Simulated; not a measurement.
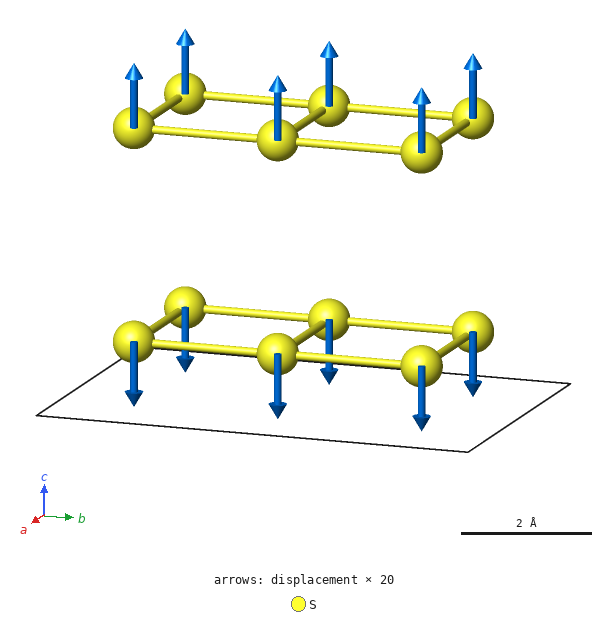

This is a relaxation of a free-standing layer of S (a generated structure, set up in P4/mmm). The starting structure is drawn; blue arrows show the displacements (the part carried along by the change of the cell is left out), 20 times their true length.

The picture is a ball-and-stick view of the 2 × 3 repeat of the cell, outlined in the plane, without the vacuum, seen slightly off an axis.

The calculation used an electronic-structure code, DFT PBE+D3(BJ), scalar-relativistic, plane waves, PAW. Set-up: plane-wave cutoff 420 eV; k-point mesh 24 × 24 × 1; occupations gaussian; smearing width 0.1 eV; no spin polarisation; cell and atoms relaxed; force threshold 0.01 eV/Å; at most 80 steps.

### Describe the change and its energy.

After 4 accepted moves (6 points after the start) the energy has fallen by 1.5 meV per atom. The largest force component goes from 0.037 to 0.00054 eV/Å. The line search rejected the trial step at point 1 of the run, counted from 0. At 1 point the geometry stayed and the basis and grid were re-selected for the new cell (energy shift of less than 0.05 meV per atom at most each time). The largest moves relative to the cell and the layer's centre, 0.052 Å, are those of S atoms. In the plane the drawn cell goes a 4.726 → 4.705 Å (−0.4 %), b 7.089 → 7.058 Å (−0.4 %). Near-neighbour distances that change, for instance: S–S 2.363 → 2.353 Å. The run took 2.7 min on 1 thread of Intel(R) Xeon(R) Processor @ 2.50GHz (Skylake/Cascade Lake) (shared host), peak memory 0.51 GiB.
